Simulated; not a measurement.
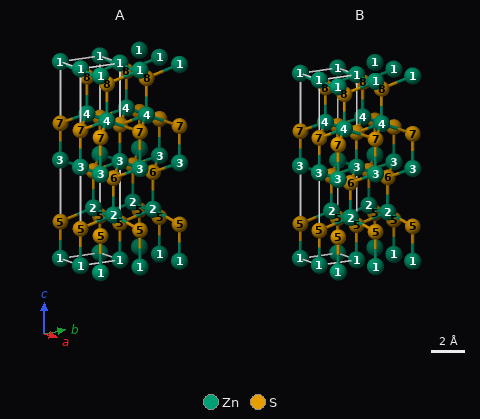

Two geometries of solid ZnS (built on the 4H polytype type), drawn at one scale. One is the start of a relaxation, the other its converged end. A ball-and-stick model of the cell of the calculation, repeated 2 × 2 × 1 with one cell outlined, seen slightly off an axis.

Level of theory: DFT, PBEsol, plane waves, PAW. Settings: plane-wave cutoff 420 eV; k-point mesh 9 × 9 × 2; occupations fermi dirac; smearing width 0.03 eV; no spin polarisation; cell and atoms relaxed; force threshold 0.01 eV/Å; at most 120 steps.

> Which of the two is the end point?

Structure A is the relaxed one. No atom moves by more than 0.005 Å relative to the cell. The drawn cell changes as follows: a = b 3.570 → 3.785 Å (+6.0 %), c 11.660 → 12.392 Å (+6.3 %); the volume changes by +19.4 %. Near-neighbour distances that change, for instance: Zn1–S5 2.186 → 2.318 Å. The space group stays P6_3mc (No. 186). The energy falls by 1.379 eV per cell of the calculation in 5 accepted moves (7 points after the start). The largest force component goes from 0.06 to under 0.0001 eV/Å. The pressure goes from 20.74 to 0.00 GPa. At 2 points the geometry stayed and the basis and grid were re-selected for the new cell (energy shift of 18.1 meV per cell of the calculation at most each time).

Time and hardware: the PBEsol relaxation behind this (8 atoms in its input) took 35 s on 4 threads of Arm Neoverse V1, with a peak memory of 0.5 GiB. Command: `dft run input.yaml --threads 4 --pin off --max-ram 4608MiB --backend cpu --events-out ev --progress --plain --runs-dir out`. The host was shared, and the program was a development build.
